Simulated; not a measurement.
NaCl

Input

```
crystal:
  lattice:
    - [0.0085482314, 2.8026988303, 2.8026988303]
    - [2.8026988303, 0.0085482314, 2.8026988303]
    - [2.8112470618, 2.8112470618, 1.0e-10]
  atoms:
    - { symbol: Na, position: [0.0, 0.0, 0.0] }
    - { symbol: Cl, position: [0.5, 0.5, 0.5] }
kpoints:
  mp_grid: { grid: [6, 6, 6] }
  band_path:
    path:
      - [0.0, 0.0, 0.0]
      - [0.5, 0.0, 0.5]
      - [0.625, 0.25, 0.625]
      - [0.375, 0.375, 0.75]
      - [0.5, 0.5, 0.5]
      - [0.5, 0.25, 0.75]
    npoints: 1
hamiltonian:
  xc: hse06
scf:
  occupations: { method: fixed }
  n_extra_bands: 4
output:
  forces: true
  stress: true
  eigenvalues: true
  write_density: true
  write_potential: true
  elf: true
  volumetric_format: npy
```

Launched as:

```sh
dft run input.yaml --threads 4 --pin off --max-ram 3686MiB --backend cpu --events-out ev --progress --plain --runs-dir out
```

Below, planes, directions and counts refer to the conventional cell (a = 3.95 Å, b = 3.98 Å, c = 5.61 Å, α = 90.00°, β = 90.00°, γ = 90.00°).

Space group Immm; started from the rocksalt prototype, which need not be the ambient phase; changed on purpose from its base cell (shear xy strain +0.6%).

Method: DFT, HSE06, plane waves, PAW.

Core electrons are frozen (PAW), and the valence fields are smoothed inside the atomic spheres.

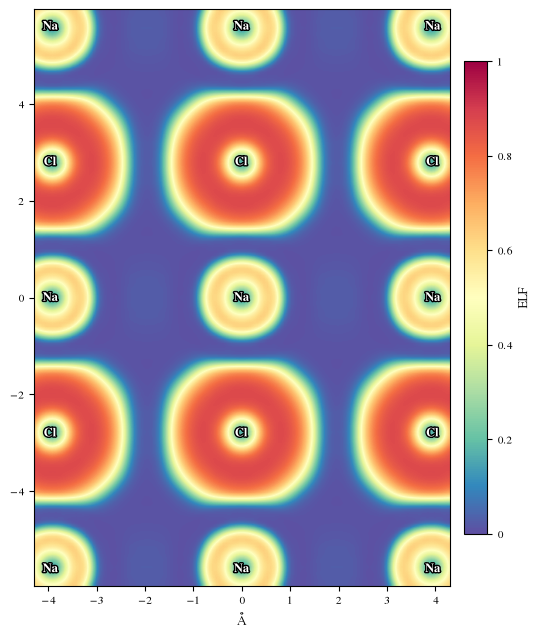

Figure 1. Electron localisation function on the (010) plane of the conventional cell.

Question: Read the bonding off the picture.

Answer: The section cuts through Na and Cl sites.
Na–Cl (2.80 Å): the ELF peaks at about 0.90 in the valence shell of Cl, 0.8 Å from its nucleus, and falls to about 0 next to Na: an ionic contact with no shared pair.
The features right at Na lie inside the PAW spheres, where the map follows smoothed inner orbitals and isn't to be read closely.

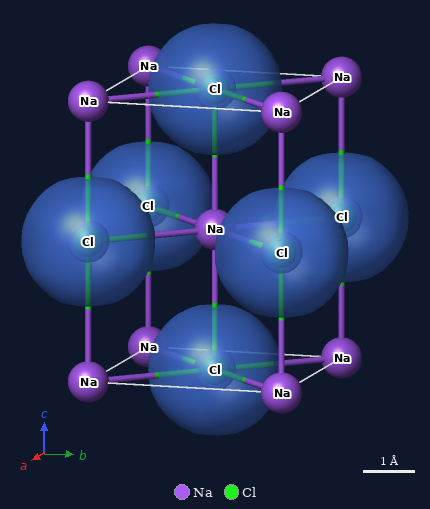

Figure 2. Isosurface of the ELF at 0.7 (blue), seen slightly off an axis. Only the valence region is drawn (cores and ρ < 0.01 e/Å³ removed). Sticks mark near contacts.

Question: Where are the electrons localised?

Answer: The surface consists of two regions wrapped around Cl (the valence shell of each), counted in one cell of 4 atoms. Any copies at cell faces, edges or corners count once.

Question: Does the calculation make it a metal, or give it a gap?

Answer: It is gapped, with a Kohn–Sham gap of 6.5 eV on the k-point mesh (the band edges may lie off the mesh, which would make the gap smaller).

The HSE06 single point behind this (2 atoms in its input) took 26 s of wall time on 4 threads (processor not recorded). The program was a development build.
